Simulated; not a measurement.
Consider InSb.

```
In Sb
1.0
     6.51986    0.00000    0.00000
     0.00000    0.00000   -6.51986
     0.00000    6.51986    0.00000
In Sb
4 4
Direct
  0.50000 0.50000 0.00000
  0.00000 0.50000 0.50000
  0.00000 0.00000 0.00000
  0.50000 0.00000 0.50000
  0.25000 0.75000 0.25000
  0.75000 0.75000 0.75000
  0.75000 0.25000 0.25000
  0.25000 0.25000 0.75000
```

Space group F-43m; a generated structure, not necessarily the stable one.

Method: DFT PBE0, scalar-relativistic, plane waves, PAW.

What will maps of the valence pseudo-density and electron localisation function show?

In–Sb (2.82 Å): ρ is about 0.37 e/Å³ halfway; the ELF peaks at about 0.70 between the atoms.

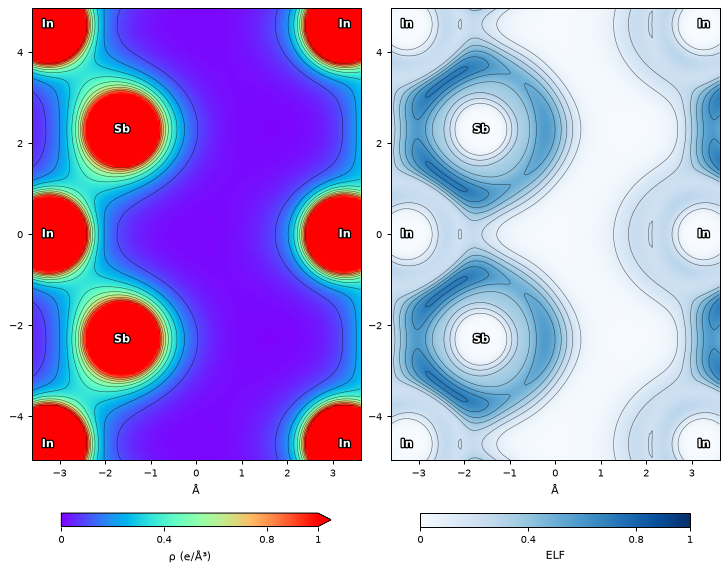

Computed valence pseudo-density and electron localisation function on the (101) plane of the conventional cell, in this order. 

In a PAW calculation such maps are meaningful between the atoms, not at the nuclei.

Run time: the run behind this (2 atoms in its input) took 13 s of wall time on 2 threads of AMD EPYC 9R45 (Zen 5), with a peak memory of 1 GiB. The host was shared, so the time is rough. The program was a development build.
